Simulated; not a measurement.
Run report: BaSrTi$_{2}$O$_{6}$, band-structure calculation

System: BaSrTi$_{2}$O$_{6}$ (P4/mmm, 10 atoms in the cell).
Method: DFT, r2SCAN, plane waves, PAW, no spin polarisation.

The structure was built on a prototype by a generator; it need not be a known phase. The geometry comes from this level: r2SCAN. Figures and captions count atoms from 1; the log counts them from 0 in places.

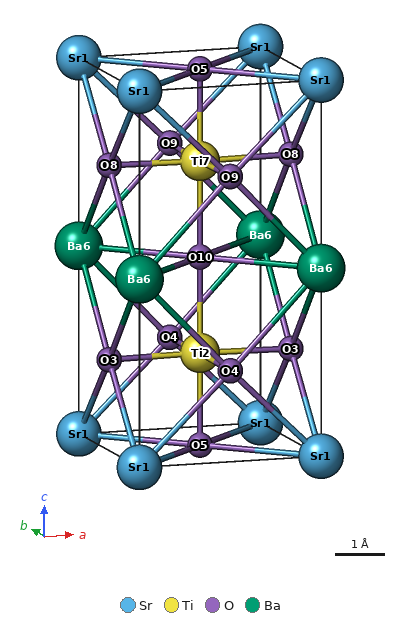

*The structure as given in the input (ball-and-stick view of the cell of the calculation, seen slightly off an axis; atoms are numbered from 1 in the order of the input).*

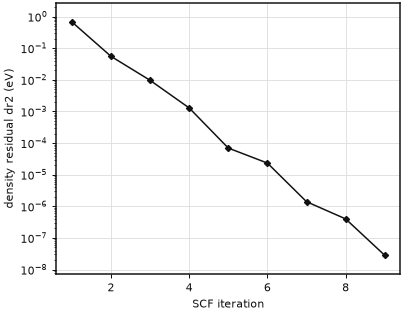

*Convergence of the self-consistent field: density residual dr2 against the SCF iteration.*

The residual falls at every step.

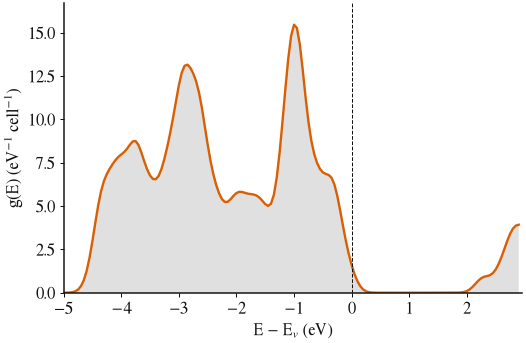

*Density of states (the curve is built from the levels of the k mesh with Gaussians 0.3 eV wide, which also blur the band edges), with energies from the valence-band top.*

There is a gap of 2.21 eV on the k-point mesh. Small ripples come from the finite k-point mesh.

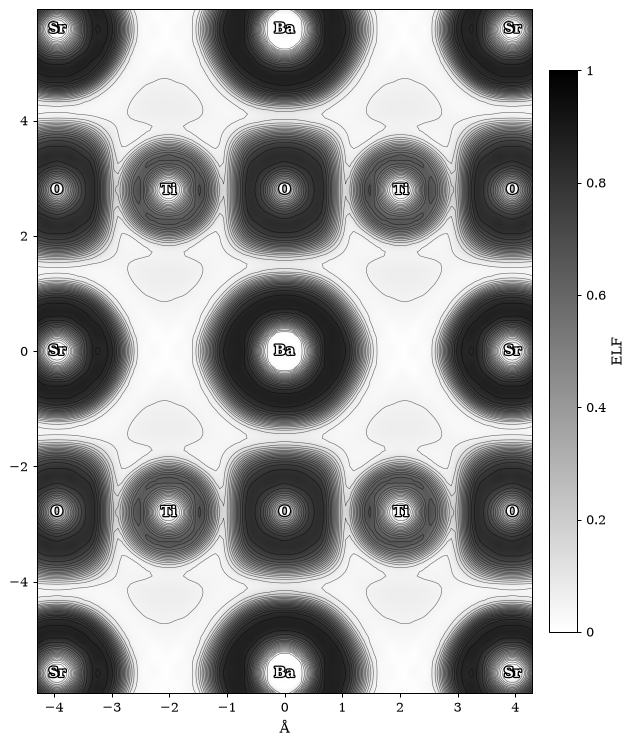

*ELF on the (110) plane of the conventional cell.*

The section cuts through Sr, Ti, O and Ba sites. Ti–O (1.93 Å): the ELF is about 0.20 at the midpoint. Sr–O (2.79 Å): the ELF is about 0.05 at the midpoint, which marks a largely ionic contact. The strong features right at Sr, Ti and Ba lie inside the PAW spheres (semicore, d or f shells) and say nothing about bonding. The fields are those of the smooth PAW valence density.

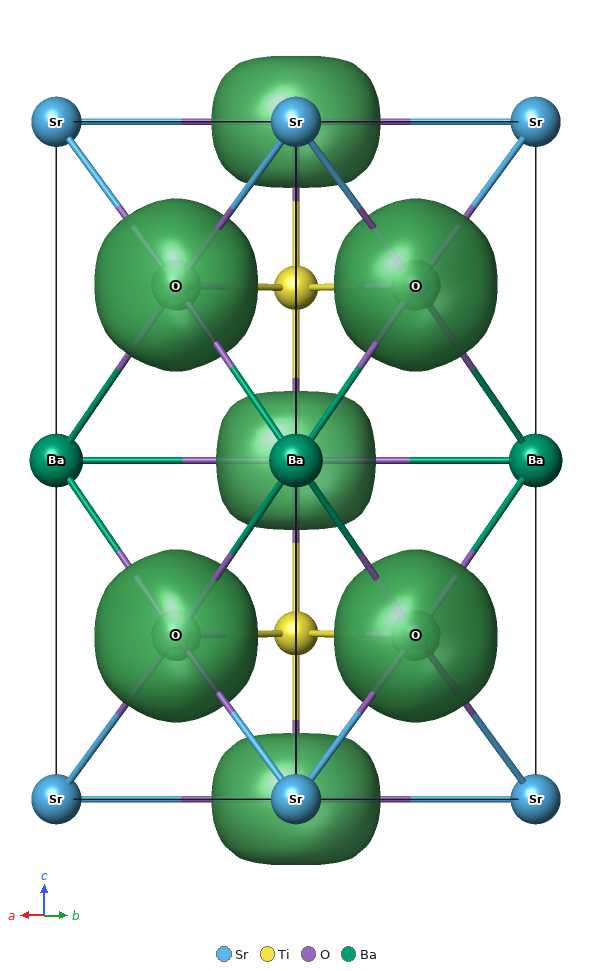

*Isosurface of the electron localisation function at 0.6 (green), seen along [110]. Core shells and regions of very low density are left out. Sticks mark near contacts. The outline is the cell set on symmetry axes.*

Profiles from the grid: Ti–O (1.93 Å): the ELF is about 0.20 at the midpoint.

The input that produced these results follows, with the program's output.

**The input**
```yaml
crystal:
  lattice:
    - [3.9513020058, 0.0, 0.0]
    - [0.0, 3.9513020058, 0.0]
    - [0.0, 0.0, 7.8992839027]
  atoms:
    - { symbol: Sr, position: [0.0, 0.0, 0.0] }
    - { symbol: Ti, position: [0.5, 0.5, 0.2449527192] }
    - { symbol: O, position: [0.0, 0.5, 0.2416949458] }
    - { symbol: O, position: [0.5, 0.0, 0.2416949458] }
    - { symbol: O, position: [0.5, 0.5, 0.0] }
    - { symbol: Ba, position: [0.0, 0.0, 0.5] }
    - { symbol: Ti, position: [0.5, 0.5, 0.7550472808] }
    - { symbol: O, position: [0.0, 0.5, 0.7583050542] }
    - { symbol: O, position: [0.5, 0.0, 0.7583050542] }
    - { symbol: O, position: [0.5, 0.5, 0.5] }
kpoints:
  mp_grid: { grid: [6, 6, 4] }
  band_path:
    path:
      - [0.0, 0.0, 0.0]
      - [0.0, 0.5, 0.0]
      - [0.5, 0.5, 0.0]
      - [0.0, 0.0, 0.5]
      - [0.0, 0.5, 0.5]
      - [0.5, 0.5, 0.5]
    npoints: 1
hamiltonian:
  xc: r2scan
scf:
  occupations: { method: fixed }
  n_extra_bands: 6
output:
  forces: true
  stress: true
  eigenvalues: true
  write_density: true
  write_potential: true
  elf: true
  volumetric_format: npy
```

Command:
```bash
dft run input.yaml --threads 2 --pin off --max-ram 29491MiB --backend cpu --events-out ev --progress --plain --runs-dir out
```

**What the program printed**
```
scf.n_extra_bands = 6 over 40 filled bands (N_el = 80.0): the run solves 46 bands
Engine: dft, x86_64-unknown-linux-gnu
Pseudopotentials: kind: paw
Pseudopotential: Sr, paw, valence charge 10, recommended cutoff 500 eV (meta_gga), Sr.paw
Pseudopotential: Ti, paw, valence charge 12, recommended cutoff 500 eV (meta_gga), Ti.paw
Pseudopotential: O, paw, valence charge 6, recommended cutoff 500 eV (meta_gga), O.paw
Pseudopotential: Ba, paw, valence charge 10, recommended cutoff 500 eV (meta_gga), Ba.paw
Functional definition: r2SCAN
  parameter k0 = 0.174
  parameter k1 = 0.065
  parameter a1 = 4.9479
  exchange = r2scan_x(k0 = k0, k1 = k1, a1 = a1)
  correlation = r2scan_c
Crystal: 10 atoms, lattice volume = 123.330 Å³
Basis set: ecut = 500 eV, 3093 PW (Γ), exchange–correlation on 120×120×240 points (64 copies of the dense FFT grid, shifted against one another)
Bands: 46, of which v1, the nominal top of the filled ones, is band 40 counted from 1 (39 counted from 0)
Symmetry: 16 space group operations
Space group: P4/mmm (ITA 123), of the structure as read, at distance tolerance 5.0e-5 Å
k-points: 30 of 144
Non-local potential: Sr, projectors of the file, l = 0: 3, l = 1: 2, l = 2: 2
Non-local potential: Ti, projectors of the file, l = 0: 3, l = 1: 2, l = 2: 3, l = 3: 1
Non-local potential: O, projectors of the file, l = 0: 2, l = 1: 2, l = 2: 1
Non-local potential: Ba, projectors of the file, l = 0: 3, l = 1: 2, l = 2: 2, l = 3: 2
PAW form: soft (Blöchl's): semilocal exchange-correlation on the pseudo side does not see the compensation charge
PAW frozen core: Sr, regenerated for the run's functional (the file was generated under x = pbe(κ = 0.804, μ = 0.2195149727645171), c = pbe(β = 0.06672455060314922))
PAW frozen core: Ti, regenerated for the run's functional (the file was generated under x = pbe(κ = 0.804, μ = 0.2195149727645171), c = pbe(β = 0.06672455060314922))
PAW frozen core: O, regenerated for the run's functional (the file was generated under x = pbe(κ = 0.804, μ = 0.2195149727645171), c = pbe(β = 0.06672455060314922))
PAW frozen core: Ba, regenerated for the run's functional (the file was generated under x = pbe(κ = 0.804, μ = 0.2195149727645171), c = pbe(β = 0.06672455060314922))
PAW one-centre angular grid: Sr, 302 points (default); XC on 160 Gauss nodes
PAW one-centre angular grid: Ti, 590 points (default); XC on 160 Gauss nodes
PAW one-centre angular grid: O, 302 points (default); XC on 160 Gauss nodes
PAW one-centre angular grid: Ba, 302 points (default); XC on 160 Gauss nodes
Initial density: superposition of atomic densities (neutral atoms: chi_scale 0, normalization atom), corrected by the library's trained network
Initial wavefunctions: pseudopotential atomic-orbital guess
Functional: x = r2scan, c = r2scan; τ floored in thin density (d = 2e-4 eV/Å³)
SCF iter   1: F=—  HF=-17958.308105 eV  |F-HF|=—  |Δ(HF+E_count)|=         —  Δρ=2.11e-2  dr2=6.79e-1  dr2_τ=4.94e-1  ethr=1.77e-3  ⟨swp⟩=4.9  Hψ=5305  notcnv=0  defer=88
preconditioner: auto → Resta (q_TF=auto, 2.538 Å⁻¹)  ε∞=5.8  [insulator: Δε(μ)=2.714 eV  Ē_g=12.068 eV  n_scr=38 (ndim 8)  ℏωp=26.3 eV  f_vac=0.000  ε∞_Penn≈5.8]
SCF iter   2: F=—  HF=-17958.516814 eV  |F-HF|=—  |Δ(HF+E_count)|=   2.09e-1  Δρ=9.56e-3  dr2=5.54e-2  dr2_τ=3.21e-2  ethr=8.49e-4  ⟨swp⟩=3.8  Hψ=2892  notcnv=0  defer=100
SCF iter   3: F=—  HF=-17958.511178 eV  |F-HF|=—  |Δ(HF+E_count)|=   5.64e-3  Δρ=3.55e-3  dr2=9.66e-3  dr2_τ=8.08e-4  ethr=6.93e-5  ⟨swp⟩=2.7  Hψ=2348  notcnv=0  defer=91
SCF iter   4: F=—  HF=-17958.510312 eV  |F-HF|=—  |Δ(HF+E_count)|=   8.65e-4  Δρ=1.29e-3  dr2=1.29e-3  dr2_τ=2.24e-4  ethr=1.21e-5  ⟨swp⟩=2.4  Hψ=2346  notcnv=0  defer=114
SCF iter   5: F=—  HF=-17958.510150 eV  |F-HF|=—  |Δ(HF+E_count)|=   1.63e-4  Δρ=2.77e-4  dr2=6.95e-5  dr2_τ=8.37e-6  ethr=1.61e-6  ⟨swp⟩=2.0  Hψ=2108  notcnv=0  defer=119
SCF iter   6: F=—  HF=-17958.510164 eV  |F-HF|=—  |Δ(HF+E_count)|=   1.46e-5  Δρ=1.46e-4  dr2=2.33e-5  dr2_τ=3.59e-6  ethr=8.68e-8  ⟨swp⟩=2.0  Hψ=2270  notcnv=0  defer=54
SCF iter   7: F=—  HF=-17958.510163 eV  |F-HF|=—  |Δ(HF+E_count)|=   1.33e-6  Δρ=3.46e-5  dr2=1.40e-6  dr2_τ=1.20e-7  ethr=2.92e-8  ⟨swp⟩=2.0  Hψ=2176  notcnv=0  defer=54
SCF iter   8: F=—  HF=-17958.510163 eV  |F-HF|=—  |Δ(HF+E_count)|=   2.19e-7  Δρ=1.72e-5  dr2=4.00e-7  dr2_τ=2.43e-8  ethr=1.74e-9  ⟨swp⟩=2.0  Hψ=2218  notcnv=0  defer=54
SCF iter   9: F=-17958.510163 eV  HF=-17958.510163 eV  |F-HF|=2.34e-8  |Δ(HF+E_count)|=   5.08e-8  Δρ=4.75e-6  dr2=2.82e-8  dr2_τ=1.06e-9  ethr=1.25e-10  ⟨swp⟩=15.2  Hψ=11918  notcnv=0
SCF 1 converged in 9 iterations: F = -17958.510163 eV  dr2 = 2.82e-8
  greatest PAW one-centre occupation: 1.000 electrons in one spin orbital (limit 2), on the Ti atom at site 6 (counted from 0), in its partial waves of l = 0
NSCF: frozen V_eff on 6 k-points
SCF converged after 9 iterations
Free energy (F): -17958.510163 eV
Harris-Foulkes:  -17958.510163 eV  (|F-HF|=2.34e-8)
Internal energy: -17958.510163 eV  (E = F + TS)
E sigma→0 (E₀):  -17958.510163 eV
Fermi energy:    9.876630 eV
--- Per-component energies (eV) ---
  E_band       = -411.519539
  E_kinetic    = 2025.762440
  E_local      = -4485.291564  (includes V_loc(G=0)·N_el)
  E_nonlocal   = 543.752470
  E_hartree    = 1657.745032
  E_xc         = -957.142612
  E_vxc        = -1238.794389  (∫ρ·V_xc dr)
  E_paw        = -11034.198342  (= ΣΔE_a)
  E_vpaw       = -648.267108  (= ΣTr[D̂ρ^β])
  E_aug_tail   = 0.006644  (compensation charges beyond the density's cutoff)
  E_vtau       = 75.821783  (kinetic-family band-sum trace: ∫τ·v_τ [+ j·A + Jᵃ·Aᵃ] dr)
  E_ewald      = -5708.370051
  E_core_change = -0.774180  (= ΣΔE_core)
  E_smearing   = -0.000000  (= −TS)
  E_closure    = 0.000000  (closes the sum)
  Σ components = -17958.510163   (vs F -17958.510163, Δ=0.00e0)
--- Forces (eV/Å), atoms counted from 1 ---
  atom   1  Sr    -0.00000000    -0.00000000     0.00000000
  atom   2  Ti     0.00000000     0.00000000    -0.00041766
  atom   3  O     -0.00000000     0.00000000     0.00030708
  atom   4  O      0.00000000     0.00000000     0.00030708
  atom   5  O      0.00000000     0.00000000     0.00000000
  atom   6  Ba    -0.00000000     0.00000000     0.00000000
  atom   7  Ti     0.00000000     0.00000000     0.00041766
  atom   8  O     -0.00000000     0.00000000    -0.00030708
  atom   9  O      0.00000000     0.00000000    -0.00030708
  atom  10  O      0.00000000     0.00000000     0.00000000
  max |Σ_I F_I| component: 1.36e-20 eV/Å
--- Stress (GPa, compression-positive) ---
        0.005120       0.000000       0.000000
        0.000000       0.005120       0.000000
        0.000000       0.000000       0.004941
  P = ⅓ Tr σ = 0.0051 GPa (0.051 kbar)
--- Band table (eV; the first three rows and the last of 30) ---
  k-point 0: bands = ["-48.8915", "-48.8904", "-24.1397", "-24.0568", "-24.0520", "-24.0520", "-24.0493", "-24.0493", "-23.7196", "-15.4607", "-8.4490", "-8.2761", "-7.4698", "-7.4575", "-7.4227", "-7.0808", "-5.1102", "-5.1102", "-4.8601", "-0.1894", "-0.1894", "-0.1226", "5.5899", "7.0439", "7.0439", "7.1020", "7.1020", "7.3175", "7.6833", "7.9375", "7.9465", "7.9465", "8.6948", "8.6948", "8.6981", "9.1459", "9.1459", "9.6207", "9.6346", "9.6346", "12.0885", "12.0885", "12.0887", "12.2272", "13.8951", "13.8951"]
  k-point 1: bands = ["-48.8914", "-48.8905", "-24.1299", "-24.0674", "-24.0516", "-24.0516", "-24.0497", "-24.0497", "-23.7190", "-15.4609", "-8.4116", "-8.2712", "-7.4625", "-7.4529", "-7.4273", "-7.1519", "-5.1101", "-5.1101", "-4.8466", "-0.1902", "-0.1902", "-0.1276", "5.8316", "6.9835", "6.9835", "7.0870", "7.2266", "7.2266", "7.8774", "7.9860", "7.9860", "8.0341", "8.5351", "8.5351", "8.5720", "9.1914", "9.1983", "9.1983", "9.5298", "9.5298", "12.1077", "12.2068", "12.4050", "12.4050", "13.6632", "13.6632"]
  k-point 2: bands = ["-48.8911", "-48.8908", "-24.1145", "-24.0834", "-24.0510", "-24.0510", "-24.0503", "-24.0503", "-23.7184", "-15.4612", "-8.3557", "-8.2857", "-7.4450", "-7.4353", "-7.4281", "-7.2487", "-5.1101", "-5.1101", "-4.8331", "-0.1911", "-0.1911", "-0.1327", "6.2738", "6.6563", "6.9607", "6.9607", "7.3203", "7.3203", "8.0890", "8.0890", "8.2492", "8.3063", "8.3063", "8.3281", "8.4224", "8.4387", "9.3188", "9.3188", "9.3674", "9.3674", "12.1457", "12.1674", "13.0024", "13.0024", "13.1388", "13.1388"]
  k-point 29: bands = ["-48.8889", "-48.8885", "-24.1144", "-24.1144", "-24.1136", "-24.1136", "-24.0947", "-24.0775", "-23.6980", "-15.2515", "-7.5720", "-7.3896", "-7.3657", "-7.3657", "-7.2129", "-7.2129", "-5.2094", "-5.0489", "-5.0489", "-0.7693", "-0.7693", "-0.5152", "5.3840", "5.4023", "5.7486", "5.7530", "5.9987", "6.3862", "6.4465", "6.4465", "6.5727", "6.8581", "7.4250", "7.4250", "9.2578", "9.2578", "9.3541", "9.3541", "9.8244", "9.8567", "14.1931", "14.1931", "14.2012", "14.2012", "14.4642", "14.4677"]
```

**File rho_z.tsv**
```
# z_ang	rho[e/angstrom^3]
# format = dft-planar-average/11
# lattice	3.951302006	0.000000000	0.000000000
# lattice	0.000000000	3.951302006	0.000000000
# lattice	0.000000000	0.000000000	7.899283903
# sites	10
# site	38	0.000000000	0.000000000	0.000000000
# site	22	1.975651003	1.975651003	1.934951072
# site	8	0.000000000	1.975651003	1.909216995
# site	8	1.975651003	0.000000000	1.909216995
# site	8	1.975651003	1.975651003	0.000000000
# site	56	0.000000000	0.000000000	3.949641951
# site	22	1.975651003	1.975651003	5.964332831
# site	8	0.000000000	1.975651003	5.990066908
# site	8	1.975651003	0.000000000	5.990066908
# site	8	1.975651003	1.975651003	3.949641951
0.000000	8.506740e-1
0.131655	8.218898e-1
0.263309	7.373013e-1
0.394964	6.096227e-1
0.526619	4.684929e-1
0.658274	3.459312e-1
0.789928	2.602218e-1
0.921583	2.188948e-1
1.053238	2.275634e-1
1.184893	2.996271e-1
1.316547	4.604594e-1
1.448202	7.264576e-1
1.579857	1.060710e0
1.711512	1.367804e0
1.843166	1.552700e0
1.974821	1.567487e0
2.106476	1.409963e0
2.238130	1.120772e0
2.369785	7.872214e-1
2.501440	5.056712e-1
2.633095	3.236410e-1
2.764749	2.341608e-1
2.896404	2.118679e-1
3.028059	2.348245e-1
3.159714	2.906423e-1
3.291368	3.693326e-1
3.423023	4.636313e-1
3.554678	5.679415e-1
3.686332	6.672867e-1
3.817987	7.395890e-1
3.949642	7.659326e-1
4.081297	7.395890e-1
4.212951	6.672867e-1
4.344606	5.679415e-1
4.476261	4.636313e-1
4.607916	3.693326e-1
4.739570	2.906423e-1
4.871225	2.348245e-1
5.002880	2.118679e-1
5.134535	2.341608e-1
5.266189	3.236410e-1
5.397844	5.056712e-1
5.529499	7.872214e-1
5.661153	1.120772e0
5.792808	1.409963e0
5.924463	1.567487e0
6.056118	1.552700e0
6.187772	1.367804e0
6.319427	1.060710e0
6.451082	7.264576e-1
6.582737	4.604594e-1
6.714391	2.996271e-1
6.846046	2.275634e-1
6.977701	2.188948e-1
7.109356	2.602218e-1
7.241010	3.459312e-1
7.372665	4.684929e-1
7.504320	6.096227e-1
7.635974	7.373013e-1
7.767629	8.218898e-1
```

**File v_z.tsv**
```
# z_ang	v_es[eV]	v_tot[eV]
# format = dft-planar-average/11
# xc	r2scan
# density_cutoff_ev	2000
# datasets	Sr=:simpson_from_first_knot:soft:shift=0	Ti=:simpson_from_first_knot:soft:shift=0	O=:simpson_from_first_knot:soft:shift=0	Ba=:simpson_from_first_knot:soft:shift=0
# lattice	3.951302006	0.000000000	0.000000000
# lattice	0.000000000	3.951302006	0.000000000
# lattice	0.000000000	0.000000000	7.899283903
# sites	10
# site	38	0.000000000	0.000000000	0.000000000
# site	22	1.975651003	1.975651003	1.934951072
# site	8	0.000000000	1.975651003	1.909216995
# site	8	1.975651003	0.000000000	1.909216995
# site	8	1.975651003	1.975651003	0.000000000
# site	56	0.000000000	0.000000000	3.949641951
# site	22	1.975651003	1.975651003	5.964332831
# site	8	0.000000000	1.975651003	5.990066908
# site	8	1.975651003	0.000000000	5.990066908
# site	8	1.975651003	1.975651003	3.949641951
0.000000	-4.968986e0	-1.804705e1
0.131655	-4.118785e0	-1.710082e1
0.263309	-1.781618e0	-1.437065e1
0.394964	1.513956e0	-1.038379e1
0.526619	5.068341e0	-5.933913e0
0.658274	8.130657e0	-1.888413e0
0.789928	9.930303e0	6.663169e-1
0.921583	1.062375e1	1.710808e0
1.053238	1.053177e1	1.405335e0
1.184893	9.717591e0	-1.929382e-1
1.316547	7.711631e0	-3.463484e0
1.448202	5.031217e0	-7.603816e0
1.579857	2.599149e0	-1.125842e1
1.711512	6.795723e-1	-1.394987e1
1.843166	-4.071644e-1	-1.534026e1
1.974821	-4.583534e-1	-1.542222e1
2.106476	5.323228e-1	-1.415352e1
2.238130	2.346428e0	-1.163687e1
2.369785	4.687429e0	-8.150567e0
2.501440	7.299209e0	-4.104979e0
2.633095	9.318200e0	-7.719846e-1
2.764749	1.018770e1	8.777291e-1
2.896404	1.033993e1	1.345060e0
3.028059	9.755051e0	6.052951e-1
3.159714	8.716887e0	-1.135095e0
3.291368	7.238307e0	-3.571768e0
3.423023	5.306197e0	-6.433152e0
3.554678	3.423890e0	-9.134504e0
3.686332	1.877283e0	-1.129519e1
3.817987	8.236741e-1	-1.268434e1
3.949642	4.528549e-1	-1.317741e1
4.081297	8.236741e-1	-1.268434e1
4.212951	1.877283e0	-1.129519e1
4.344606	3.423890e0	-9.134504e0
4.476261	5.306197e0	-6.433152e0
4.607916	7.238307e0	-3.571768e0
4.739570	8.716887e0	-1.135095e0
4.871225	9.755051e0	6.052951e-1
5.002880	1.033993e1	1.345060e0
5.134535	1.018770e1	8.777291e-1
5.266189	9.318200e0	-7.719846e-1
5.397844	7.299209e0	-4.104979e0
5.529499	4.687429e0	-8.150567e0
5.661153	2.346428e0	-1.163687e1
5.792808	5.323228e-1	-1.415352e1
5.924463	-4.583534e-1	-1.542222e1
6.056118	-4.071644e-1	-1.534026e1
6.187772	6.795723e-1	-1.394987e1
6.319427	2.599149e0	-1.125842e1
6.451082	5.031217e0	-7.603816e0
6.582737	7.711631e0	-3.463484e0
6.714391	9.717591e0	-1.929382e-1
6.846046	1.053177e1	1.405335e0
6.977701	1.062375e1	1.710808e0
7.109356	9.930303e0	6.663169e-1
7.241010	8.130657e0	-1.888413e0
7.372665	5.068341e0	-5.933913e0
7.504320	1.513956e0	-1.038379e1
7.635974	-1.781618e0	-1.437065e1
7.767629	-4.118785e0	-1.710082e1
```

**Summary**

```tsv
quantity	value
outcome	converged
space group (tolerance 0.01 Å)	P4/mmm (123)
electrons treated	80
free energy	−17958.5102 eV
Fermi energy	9.877 eV
gap on the k-point mesh	2.21 eV
pressure	0.01 GPa
largest force (length of the vector)	under 0.001 eV/Å
hardware	2 threads of AMD EPYC (Zen 3), 1656 GiB of memory available, shared host
wall time	12 s (CPU time 23 s)
peak memory	0.88 GiB
```
